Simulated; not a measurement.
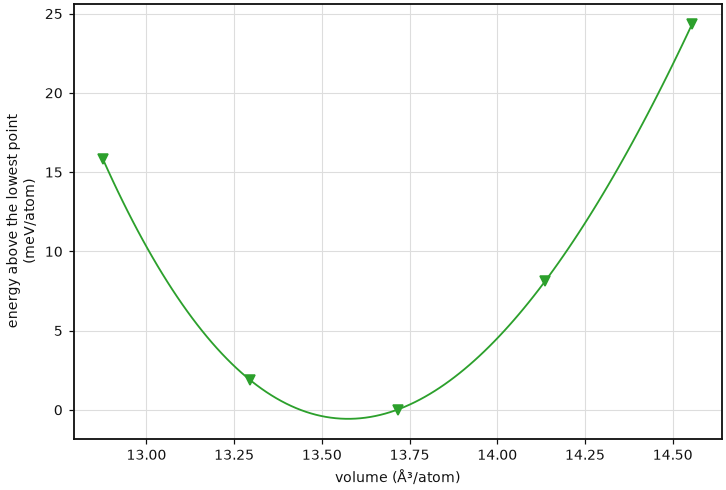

The plot gives the computed energy above the lowest point against volume for YbO, space group Fm-3m (No. 225) (one of a set of cubic test structures, which need not be the stable phase).

Method: equation of state of a cubic crystal from periodic Kohn-Sham density functional theory without spin, third-order Birch-Murnaghan fit to the free energies; pressure corrected for the finite basis (development build). Level: r2SCAN.

```json
{"setting": "structure type", "value": "rock salt"}
{"setting": "atoms in cell", "value": "2"}
{"setting": "space group number", "value": "225"}
{"setting": "lattice centring", "value": "face-centred primitive"}
{"setting": "k mesh", "value": "12×12×12"}
{"setting": "occupation method", "value": "Fermi–Dirac"}
{"setting": "occupation width", "value": "0.1 eV"}
{"setting": "wave cutoff", "value": "500 eV"}
{"setting": "datasets", "value": "soft-1 PAW"}
{"setting": "density tolerance", "value": "1e-07 eV"}
{"setting": "bands", "value": "19"}
{"setting": "density cutoff ratio", "value": "4"}
{"setting": "search for lower states", "value": "default"}
```

From this curve and the settings, what does the calculation give for the pressure at the same points?

The pressure falls from 7.9 GPa at volume 12.88 Å³/atom to −7.6 GPa at 14.56 Å³/atom, and changes sign near 13.58 Å³/atom.

```
volume (Å³/atom)  pressure (GPa)
           12.88             7.9
           13.30             2.9
           13.72            -1.3
           14.14            -4.8
           14.56            -7.6
```

Limits of the calculation: modest k-mesh, values are not fully converged in k; open f shell, state may not be the lowest.
